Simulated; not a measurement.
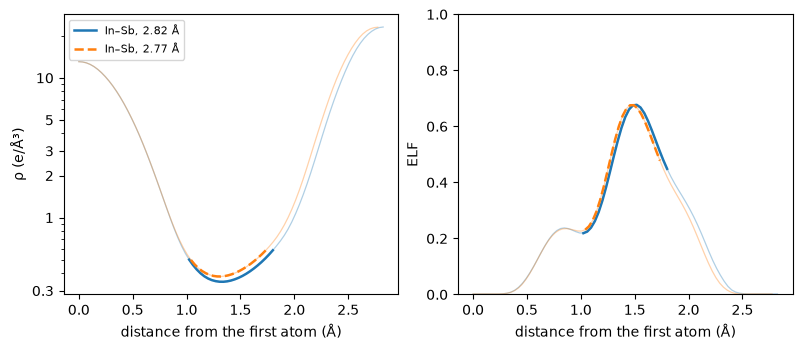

*InSb. Valence charge density (pseudo) and ELF along straight lines between neighbouring atoms. Thin, pale parts lie inside the atomic spheres.*

Space group P6₃mc; started from the wurtzite prototype, which need not be the ambient phase; changed on purpose from its base cell (epitaxial xy strain -4.0%); computed pressure about 3 GPa in this cell.

Computed with DFT, r2SCAN, plane waves, PAW.

The density is the valence pseudo-density of a PAW calculation; it isn't the true density close to the nuclei.

```
CELL_PARAMETERS angstrom
4.43973 0.00000 0.00000
-2.21986 3.84492 0.00000
0.00000 0.00000 7.77340
ATOMIC_POSITIONS crystal
In 0.33333 0.66667 0.00582
In 0.66667 0.33333 0.50582
Sb 0.33333 0.66667 0.36918
Sb 0.66667 0.33333 0.86918
```

**What can be read from the curves?**

In–Sb (2.82 Å): ρ is about 0.35 e/Å³ halfway; the ELF peaks at about 0.70 between the atoms.
In–Sb (2.77 Å): ρ at the midpoint is about 0.39 e/Å³; the ELF peaks at about 0.70 between the atoms.

Time and hardware: the r2SCAN single point behind this (4 atoms in its input) took 8.9 s of wall time on 2 threads of AMD EPYC 7R13 (Zen 3), with a peak memory of 0.84 GiB. The host was shared with other jobs. The program was a development build.
